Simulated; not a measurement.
System: rocksalt BeS, space group Fm-3m, 2 atoms in the primitive cell, relaxed with r2SCAN; cubic a = 4.635 Å. Starting point: PBE, built-in PAW set, no spin polarisation, no spin-orbit coupling, 6×6×6 k mesh, 420 eV cutoff, fixed occupations. Many-body step: G0W0 with empty bands 74, screening cutoff 120 eV and frequency treatment contour deformation.

In PBE the smallest gap over these k points is 0.97 eV, with direct gaps of 4.14 eV at X, 4.42 eV at L and 4.97 eV at (0.00, 0.17, −0.17).

Question: What does G0W0 give?

Answer: Over the k points that were corrected, the smallest gap goes from 0.97 eV in PBE ((0.00, 0.17, −0.17) to X) to 1.70 eV in G0W0 ((0.00, 0.17, −0.17) to X), a change of +0.73 eV (+74 %). Counted from the valence top, the lowest empty level moves by +0.73 eV at X, +0.94 eV at L and +0.95 eV at (0.00, 0.17, −0.17); over the 10 points that were corrected the shifts run from +0.73 to +0.95 eV: a spread of 0.22 eV on a mean of 0.87 eV, so one scissor shift describes this level only roughly. Only two empty levels a point were corrected, so a higher one could drop under them. The top filled level also moves against the valence top, by −0.15 eV at X. Down to 4.5 eV under the top, the filled levels drop by about 0.04 eV more for each eV of depth, so the valence band is stretched by about 4 %.

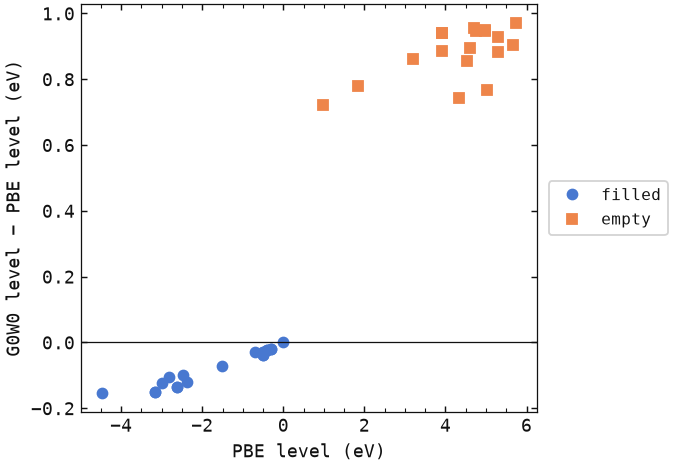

Change of each level from PBE to G0W0 against its PBE energy, both sets counted from their own valence top. Levels over 8 eV under the top or 5 eV above the conduction bottom aren't drawn.

| k point | PBE direct gap (eV) | G0W0 direct gap (eV) |
| --- | --- | --- |
| X | 4.14 | 5.01 |
| L | 4.42 | 5.40 |
| (0.00, 0.17, −0.17) | 4.97 | 5.92 |

The k mesh is thin for GW. The usual form of BeS is zincblende. Bands, cutoffs and mesh are finite, so these values aren't at the basis limit.

Time and hardware: the run behind this (2 atoms in its input) took 8.9 s on 2 threads of Arm Neoverse V2, with a peak memory of 0.28 GiB. The command was `dft run input.yaml --threads 2 --pin off --max-ram 2211MiB --backend cpu --events-out ev --progress --plain --runs-dir out`. The host was shared with other jobs. The program was a development build.
